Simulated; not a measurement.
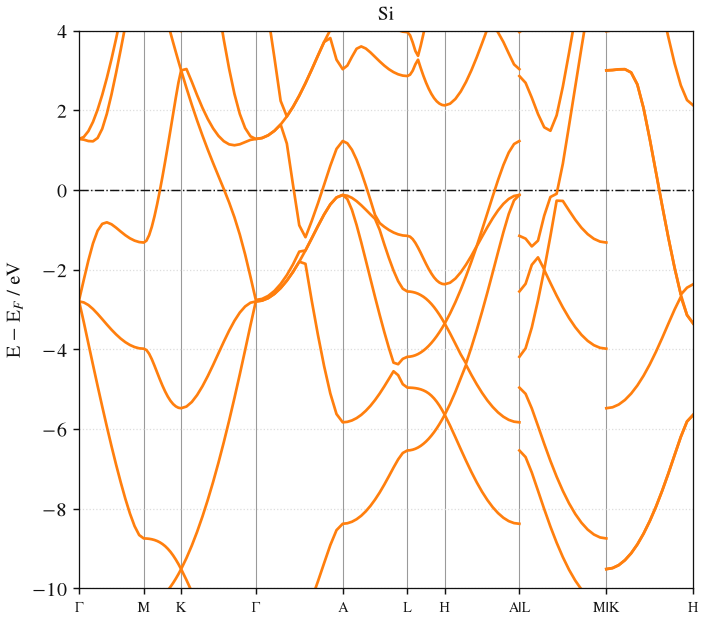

Band structure. Energies are counted from the Fermi level.

Which Bravais lattice do the labels of the path belong to?

A hexagonal (primitive) lattice: the path Γ–M–K–Γ–A–L–H–A|L–M|K–H runs through the special points of its Brillouin zone.

System: Si, space group P6/mmm (No. 191), 2 atoms in the cell.

```
Si
1.0
     4.12095    0.00000    0.00000
    -2.06047    3.56885    0.00000
     0.00000    0.00000    2.65479
Si
2
Direct
  0.33333 0.66667 0.50000
  0.66667 0.33333 0.50000
```

Method: LDA, built-in PAW, no spin polarisation, no spin-orbit coupling, 8×8×10 k mesh, 420 eV cutoff, Fermi-Dirac smearing of 0.05 eV.

Does this material conduct, going by its bands?

A metal: bands cross the Fermi level along this path.

Which levels at H lie nearest to the Fermi level?

At H the nearest levels lie 2.37 eV below and 2.12 eV above the Fermi level.

The PAW data sets were made with another functional. The cell is at −3 GPa in this functional. The cell was built by a generator and needn't be a form met in nature. Bands are joined in order of energy, so crossings between the computed points show as kinks or gaps.

Cost: the LDA band structure behind this (2 atoms in its input) took 1.9 s of wall time on 2 threads of Arm Neoverse V1, with a peak memory of 0.27 GiB. Launch command: `dft run input.yaml --threads 2 --pin off --max-ram 5632MiB --backend cpu --events-out ev --progress --plain --runs-dir out`. The host was shared, and the program was a development build.
